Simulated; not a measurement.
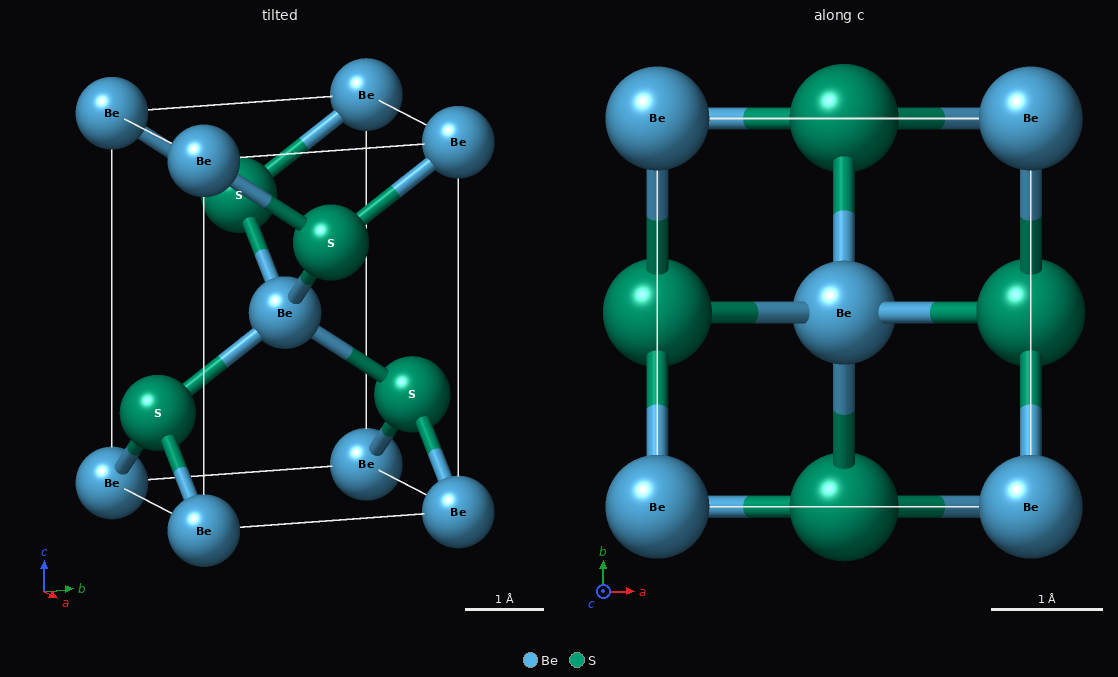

Crystal structure, ball-and-stick style, seen slightly off an axis and along the c axis. The conventional unit cell is drawn as a box.

BeS, space group Imm2 (No. 44), a = 3.375 Å, b = 3.510 Å, c = 4.869 Å, α = 90.00°, β = 90.00°, γ = 90.00°. Provenance: a structure type filled with these elements by a generator (whether the compound takes this form wasn't checked). The cell was then strained or its atoms displaced on purpose. The program was used for an electronic-structure calculation on it.

This one geometry was computed with an electronic-structure code (DFT, plane waves, PAW) at three levels of theory: PBE, r2SCAN and HSE06. It was relaxed with r2SCAN and then strained.

How does the band gap change with the level of theory?

PBE: a gap of 2.94 eV, indirect; r2SCAN: a gap of 3.38 eV, indirect; HSE06: a gap of 3.89 eV, indirect.

Collect the results in a table.

| level | cutoff (eV) | k-mesh of the run's cell | gap (eV) | pressure (GPa) |
| --- | --- | --- | --- | --- |
| PBE | 420 | 10×10×10 | 2.94 | 0.5 |
| r2SCAN | 500 | 10×10×10 | 3.38 | 0.1 |
| HSE06 | 420 | 6×6×6 | 3.89 | -0.8 |

Gaps are taken on the k-mesh, the band path or extra points of each run.

Wall time of the runs with 2 atoms in the input: PBE single point, 1.7 s; r2SCAN single point, 4.1 s; HSE06 single point, 19 s. They ran on 4 threads (processor not recorded). Each time covers all that its run computed. The program was a development build.
